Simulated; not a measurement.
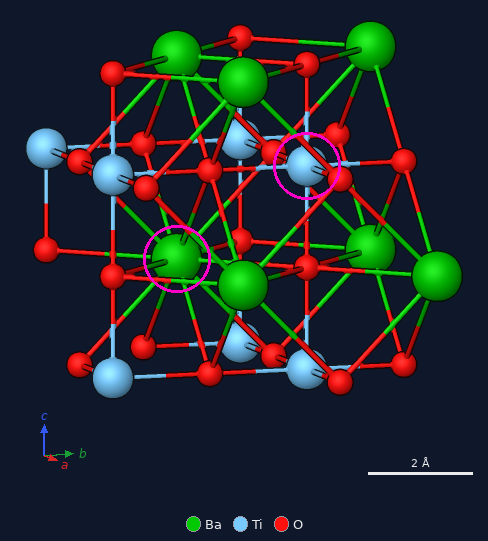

Perfect BaTiO3. The picture is a ball-and-stick view of the atoms within 5.0 Å of one point, seen slightly off an axis.

The calculation used an electronic-structure code, DFT, PBEsol, PAW, plane waves. (plane-wave cutoff 420 eV; k-point mesh 1 × 1 × 1; mesh shifted by (0.25, 0.25, 0.25); no spin polarisation) Fermi-Dirac smearing of 0.01 eV. A uniform background neutralises the charged cell. The axes drawn are those of the host's conventional cell.

A titanium atom is replaced by bismuth and a barium atom is taken out (a vacancy), the two sites 3.4 Å apart at the ringed places, in charge state +1. The supercell has 40 sites, and the atoms are relaxed at the host's cell.

**How do the neighbours respond?**

In the host the Ti atom has 6 O at 1.99 Å; the Bi atom ends with 6 O at 2.04 to 2.07 Å. Around the empty Ba site the host had 12 O at 2.81 Å; after relaxation the nearest atoms are 12 O at 2.83 to 2.87 Å, 4 Ti at 3.27 to 3.32 Å, 1 Bi at 3.38 Å. Of the host's atoms, a titanium atom moves furthest from its site, by 0.17 Å. The Bi atom itself moves about 0.06 Å from where it was put, the exact value depending on how a shift of the host is counted.

The relaxed defect, seen from the same direction:

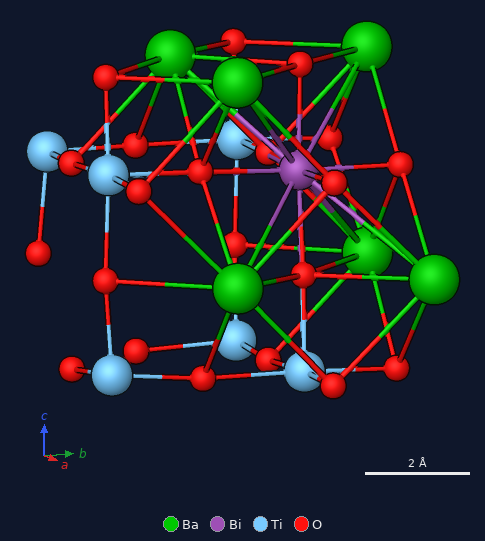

Limits of the set-up: the periodic images lie only 7.9 Å apart, so the values are limited by the cell's size; the cell is charged, on a uniform background, and energies carry no finite-size correction.

Timing: the PBEsol relaxation behind this (39 atoms in its input) took 17 s of wall time on 8 threads of AMD EPYC 9R45. Command: `dft run in.yaml --threads 8 --pin off --max-ram 13300MiB --runs-dir r --events-out ev --progress --plain`. The machine was shared, so the time is rough. The program was a development build.
